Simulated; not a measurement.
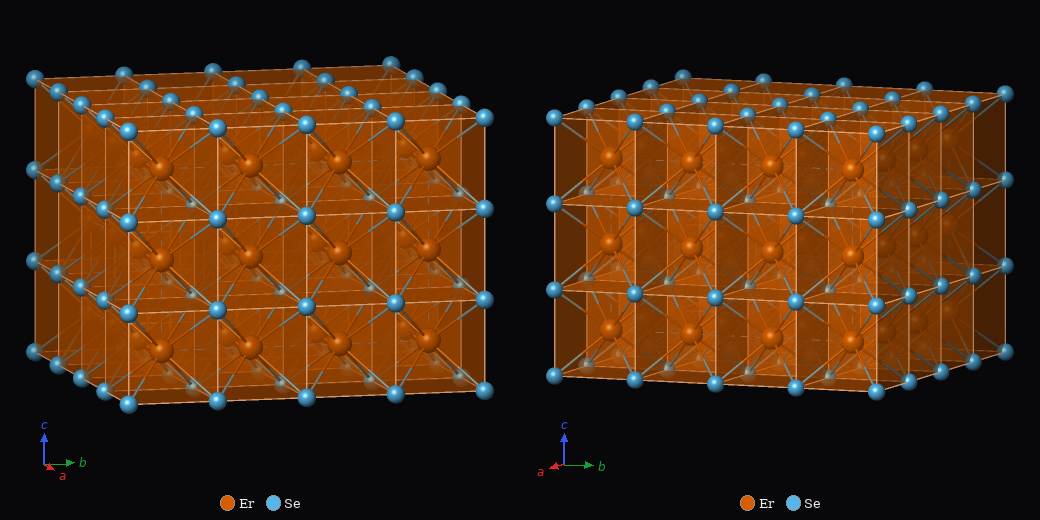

Polyhedra are drawn about Er (bonds: Er–Se below 3.3 Å); other atoms are plain spheres. Two views of the same piece.

ErSe (space group Pm-3m, No. 221). Coordinates: the input geometry of an electronic-structure calculation (not necessarily at equilibrium); the starting structure was generated, so it need not be a known form of this composition.

Sharing among the drawn polyhedra:

```tsv
site	polyhedron	corner-sharing neighbours	edge-sharing	face-sharing	bond (Å)
Er	ErSe8 cube	8	12	6	2.96
```

They form a three-dimensional framework of corner-, edge- and face-sharing cubes.

Time and hardware: the PBEsol single point behind this (2 atoms in its input) was stopped at its time limit after 2.6 min of wall time on 4 threads (processor not recorded). The program was a development build.
